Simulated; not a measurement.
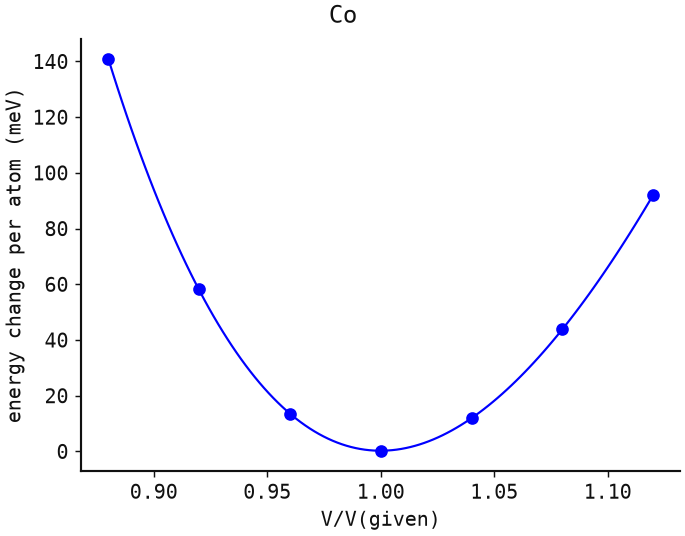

The plot gives the computed energy change per atom against V/V(given) for Co, space group P6/mmm (No. 191).

The given structure:
```yaml
crystal:
  lattice:
    - [3.90233, 0.00000, 0.00000]
    - [-1.95116, 3.37951, 0.00000]
    - [0.00000, 0.00000, 2.40409]
  atoms:
    - { symbol: Co, position: [0.00000, 0.00000, 0.00000] }
    - { symbol: Co, position: [0.33333, 0.66667, 0.50000] }
    - { symbol: Co, position: [0.66667, 0.33333, 0.50000] }
```

Computed with an electronic-structure code: plane-wave DFT, scalar-relativistic PAW made under PBE with cores redone for the functional, no dispersion; the given relaxed cell is scaled uniformly, energy at zero smearing counts from the unscaled cell, pressure at the given Fermi-Dirac smearing is positive in compression. Level: PBEsol, spin-polarised. The state reached is ferromagnetic.

- wave cutoff: 420 eV
- smearing width: 0.05 eV
- k mesh: 11×11×15

V(given) is 10.57 Å³/atom.

From this curve and the settings, what does the calculation give for the pressure and largest site moment at the same points?

The pressure falls from 39.69 GPa at V/V(given) 0.88 to −20.64 GPa at 1.12, and changes sign near 1.00. The largest site moment rises from 1.54 μB at V/V(given) 0.88 to 1.78 μB at 1.12.

| V/V(given) | pressure (GPa) | largest site moment (μB) |
| --- | --- | --- |
| 0.88 | 39.69 | 1.54 |
| 0.92 | 23.54 | 1.59 |
| 0.96 | 10.54 | 1.66 |
| 1.00 | −0.07 | 1.70 |
| 1.04 | −8.61 | 1.72 |
| 1.08 | −15.33 | 1.75 |
| 1.12 | −20.64 | 1.78 |

Note: search for a lower magnetic state is off.

Cost: 7 timed runs behind this (PBEsol equation of state; inputs of 3 atoms) needed 13 to 20 s of wall time each (median 14 s), on 2 threads of Arm Neoverse V1. Launch command: `dft run input.yaml --threads 2 --pin off --max-ram 5120MiB --backend cpu --events-out ev --progress --plain --runs-dir out`. The hosts were shared with other jobs. The program was a development build.
